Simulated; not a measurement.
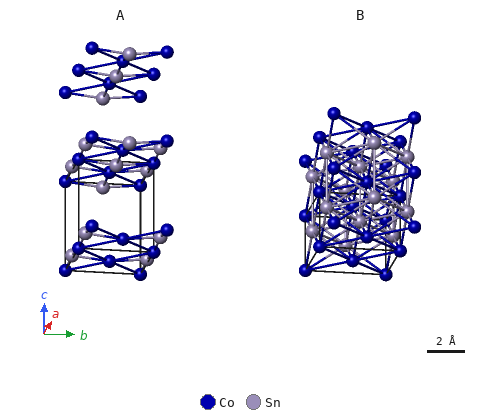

Two geometries of solid CoSn (a generated structure, set up in P4/nmm) (coarse preliminary run), drawn at one scale. One is the start of a relaxation, the other its converged end. The picture is a ball-and-stick view of the cell of the calculation, repeated 2 × 1 × 2 with one cell outlined, seen from a free direction.

Computed with an electronic-structure code, DFT PBE, scalar-relativistic, plane waves, PAW. (plane-wave cutoff 420 eV; k-point mesh 4 × 4 × 4; occupations gaussian; smearing width 0.1 eV; collinear spin; cell and atoms relaxed; force threshold 0.04 eV/Å; at most 70 steps)

Q: Which of the two is the end point?

A: Structure B is the relaxed one. The energy falls by 10.699 eV per cell of the calculation in 17 accepted moves (18 points after the start). The largest force component goes from 3.6 to 0.01 eV/Å. Pressure: 68.84 GPa at the start and 0.21 GPa at the end. At 1 point the geometry stayed and the basis and grid were re-selected for the new cell (energy shift of 3.5 meV per cell of the calculation at most each time). The largest moves relative to the cell, 1.41 Å, are those of Sn atoms. Co stays in place. Cell: a = b 4.154 → 4.458 Å (+7.3 %), c 5.075 → 3.116 Å (−38.6 %). Volume −29.3 %. Among the contacts that change: Co–Sn 5.273 → 2.722 Å, Sn–Sn 5.474 → 3.152 Å, Sn–Sn 5.075 → 3.116 Å, Co–Sn 2.090 → 2.718 Å. Among the angles between lasting bonds that change: Sn–Co–Sn 167.5° → 110.2°, Co–Sn–Co 167.5° → 110.2°, Sn–Co–Sn 90.7° → 109.1°. The space group (tolerance 0.01 Å) goes from P4/nmm (No. 129) to P4/mmm (No. 123). The program noted that the starting moments weren't kept. The run may lie on a higher electronic state than the lowest, so the end point isn't shown to be the ground-state structure. The run took 20 min on 1 thread of Intel(R) Xeon(R) Processor @ 2.50GHz (Skylake/Cascade Lake), on a shared host, peak memory 0.43 GiB.

Limits of the set-up: the k-point mesh may be coarse for a cell with partly filled bands.
